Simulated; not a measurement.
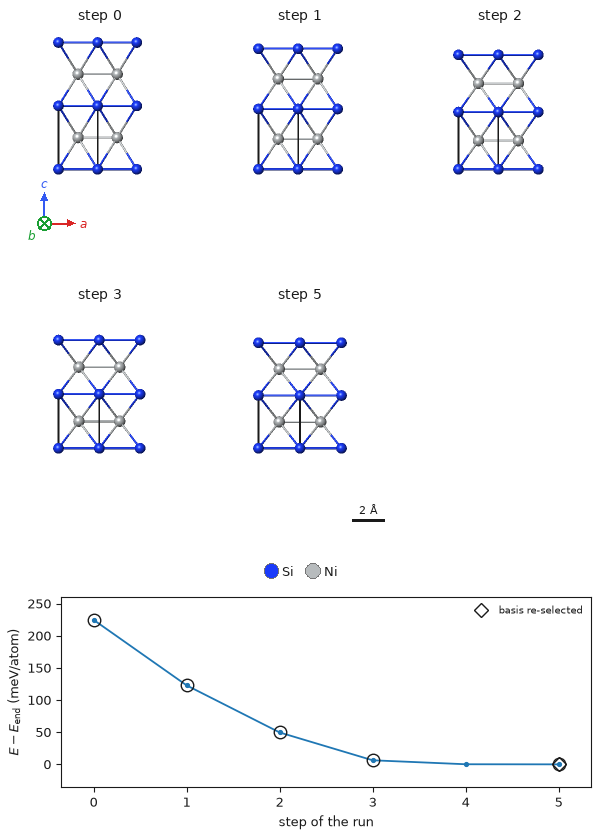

Frames of a relaxation of solid SiNi (a generated structure, set up in P4/mmm) (coarse preliminary run), marked on the history of the run. Style: ball-and-stick. Shown: the cell of the calculation, repeated 2 × 1 × 2 with one cell outlined, along the b axis.

The calculation used DFT PBE, scalar-relativistic, plane waves, PAW.

The input:
```yaml
crystal:
  lattice:
    - [2.46684426, 0.0, 0.0]
    - [0.0, 2.46684426, 0.0]
    - [0.0, 0.0, 3.9964446]
  atoms:
    - { symbol: Si, position: [0.0, 0.0, 0.0] }
    - { symbol: Ni, position: [0.5, 0.5, 0.5], spin: 2.0 }
basis:
  ecutwfc: 420
kpoints:
  mp_grid: { grid: [8, 8, 4] }
hamiltonian:
  xc: pbe
scf:
  occupations: { method: gaussian, width: 0.1 }
  lower_state_search: "off"
output:
  forces: true
  stress: true
  eigenvalues: true
  populations: true
magnetization:
  spin_polarized: true
relax:
  adjacent_minimum: "off"
  f_tol: 0.04
  max_steps: 70
  cell: { stress_tol: 0.4 }
```

Launched with:
```bash
dft run input.yaml --threads 1 --pin off --max-ram 2560MiB --backend cpu --events-out ev --progress --plain --runs-dir out
```

Question: What happens along the run?

Answer: Over 4 accepted moves (5 points after the start) the energy falls by 225 meV per atom. All forces vanish by symmetry, so only the cell relaxes. The pressure goes from −5.63 to −0.25 GPa. The SCF was repeated once at an unchanged geometry on a basis and grid sized afresh for the cell, which shifted the energy by 0.2 meV per atom at most. No atom moves by more than 0.005 Å relative to the cell. The drawn cell changes as follows: a = b 2.467 → 2.616 Å (+6.1 %), c 3.996 → 3.325 Å (−16.8 %); the volume changes by −6.4 %. Among the contacts that change: Si1–Ni2 2.652 → 2.487 Å, Si1–Si1 2.467 → 2.616 Å, Ni2–Ni2 2.467 → 2.616 Å. The space group stays P4/mmm (No. 123). The program noted that the starting moments weren't kept. Cost: 36 s on 1 thread of Intel(R) Xeon(R) Platinum 8175M CPU @ 2.50GHz (Skylake/Cascade Lake), on a shared host, peak memory 0.35 GiB. Energy changes below include the shifts from bases selected anew. From step 0 to 1: volume −2.6 %, energy −102 meV per atom. From step 1 to 2: volume −3.6 %, energy −73.3 meV per atom. From step 2 to 3: volume −1.1 %, energy −43.3 meV per atom. From step 3 to 5: volume +0.7 %, energy −6.3 meV per atom.

```
step  E − E(0), meV/atom  pressure, GPa  volume, Å³/atom                      note
   0                0.00          -5.63           12.160                          
   1             -101.88          -4.85           11.840                          
   2             -175.15          -0.52           11.416                          
   3             -218.45           1.10           11.295                          
   4             -224.63          -0.35           11.379                          
   5             -224.78          -0.25           11.379  same geometry, new basis
```

Limits of the set-up: the k-point mesh may be coarse for a cell with partly filled bands.
